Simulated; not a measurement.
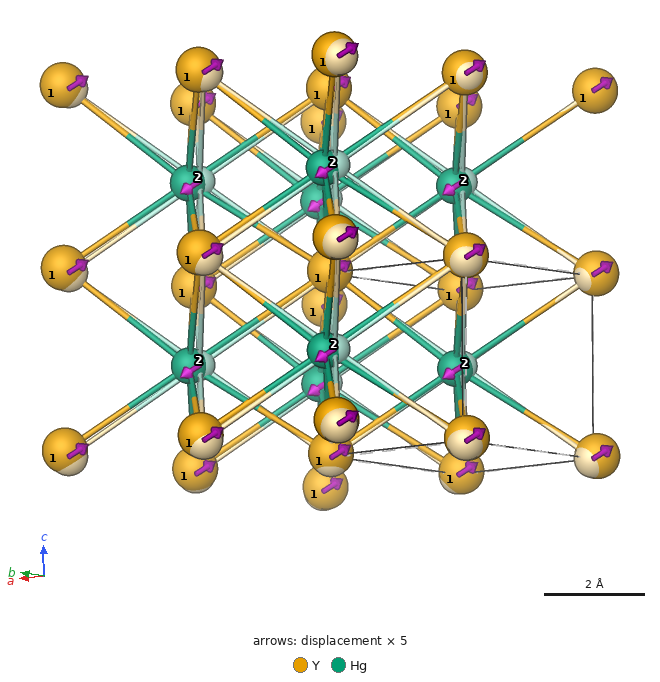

A crystal of YHg (built on the CsCl type), drawn pale, and a changed version of it, drawn solid. The purple arrows show how the atoms are displaced (without the part that the change of the cell carries along), magnified 5 times. Besides, the cell is strained by +1.8 % along [2 3 1], −0.9 % roughly along [−1 0 3], −2.7 % along [3 −2 0] (volume −1.8 %). A ball-and-stick model of the cell of the calculation, repeated 2 × 2 × 2 with one cell outlined, seen from a free direction.

Computed with an electronic-structure code, DFT PBE, scalar-relativistic, plane waves, PAW. (plane-wave cutoff 420 eV; k-point mesh 10 × 10 × 10; occupations gaussian; smearing width 0.05 eV; no spin polarisation)

### Describe the displacements and the computed response.

Atoms are displaced by 0.12 Å relative to the cell: Hg2 0.12 Å roughly along [0 2 −1], Y1 0.12 Å roughly along [0 −2 1]. No relaxation follows. Some distances before and after: Hg–Y 3.229 → 2.995 to 3.445 Å. The space group (tolerance 0.01 Å) goes from Pm-3m (No. 221) to P1 (No. 1). The energy rises by 39.8 meV per atom. Pressure: 0.0 GPa before, 2.3 GPa after. The principal stresses (compression positive) are 4.0 GPa along [2 −2 1], 2.6 GPa roughly along [1 0 −1], 0.2 GPa along [1 2 1]. The largest forces, 0.57 eV/Å, act on Y1 and Hg2; on Hg2 it points along [0 −3 2]. The forces point straight back along the displacements (cosine −0.98).

Timing: of two timed runs behind this (PBE single point; inputs of 2 atoms), the shorter took 1.5 s of wall time and the longer 19 s, on 2 threads of Arm Neoverse V1. Launch command: `dft run input.yaml --threads 2 --pin off --max-ram 2662MiB --backend cpu --events-out ev --progress --plain --runs-dir out`. The hosts were shared, so the times are rough. The program was a development build.
